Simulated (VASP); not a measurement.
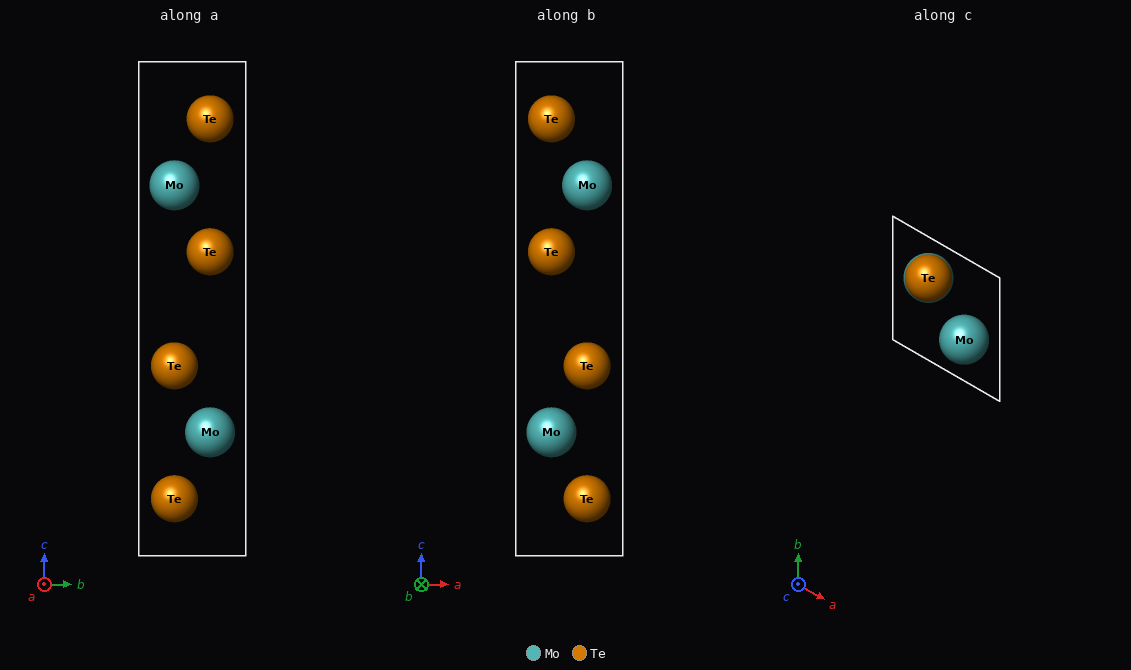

An orthographic spheres-only view of the structure, along the a axis, along the b axis and along the c axis. The frame is the conventional unit cell; atoms at its boundary are shown with their periodic copies.

Lattice parameters: a = 3.400 Å, b = 3.400 Å, c = 13.610 Å, α = 90.00°, β = 90.00°, γ = 120.00°.

Q: Convert the drawing into a table of Wyckoff sites, with free fractional coordinates to two decimals.

A: Space group P6_3/mmc (No. 194).
| atom | site | x | y | z |
| --- | --- | --- | --- | --- |
| Mo | 2c | 0.3333 | 0.6667 | 0.25 |
| Te | 4f | 0.6667 | 0.3333 | 0.38 |

Provenance: a structure type filled with these elements by a generator (whether the compound takes this form wasn't checked). The cell was then strained or its atoms displaced on purpose. It was the input of a calculation with VASP.

At this level of theory the run's own cell isn't at rest (compressed, at 9 GPa), so its distances can differ from those at equilibrium, the more so the softer the solid.

Time and hardware: the PBE single point behind this (6 atoms in its input) took 5 min of wall time on one MPI rank of Intel Xeon Platinum 8488C. The command was `mpirun -np 1 vasp_std`. The host was shared with other jobs.
